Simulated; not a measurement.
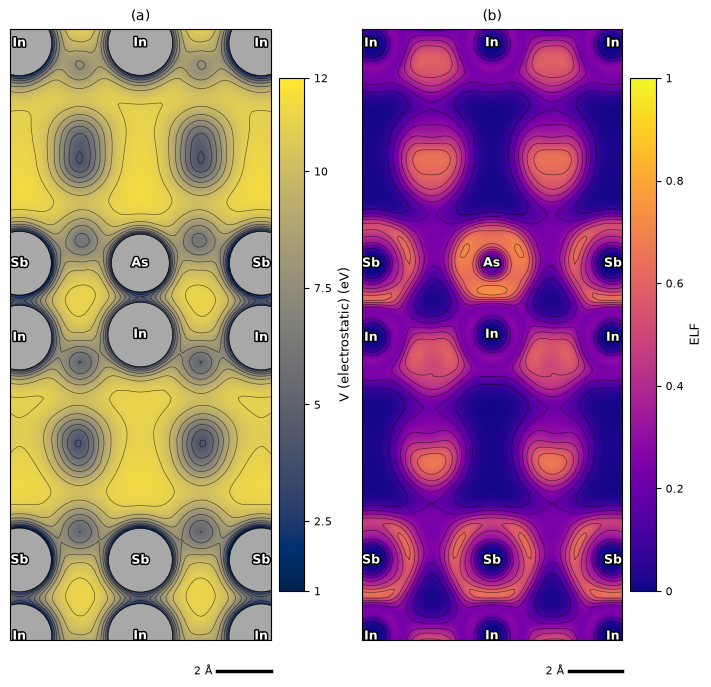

*In₈Sb₅As₃. (a) electrostatic potential (local pseudopotential plus Hartree) felt by an electron; (b) electron localisation function on the (100) plane of the conventional cell. Grey discs cover the atomic cores in the potential map.*

Space group R3m; a generated structure, not necessarily the stable one.

Method: DFT PBEsol, scalar-relativistic, plane waves, PAW.

Interpret the plot.

Answer.
- The plane passes through In, Sb and As nuclei.
- In–As (2.65 Å): the ELF peaks at about 0.75 between the atoms.
- In–Sb (2.76 Å): the ELF peaks at about 0.65 between the atoms.
- In–Sb (2.84 Å): the ELF peaks at about 0.65 between the atoms.
- Outside the cores the potential energy rises away from the atoms and is highest about 2.7 Å from the nearest atoms; its zero is arbitrary.

Timing: the run behind this (16 atoms in its input) needed 55 s on 4 threads of AMD EPYC 9R14 (Zen 4), with a peak memory of 2.7 GiB. The host was shared, so the time is rough. The program was a development build.
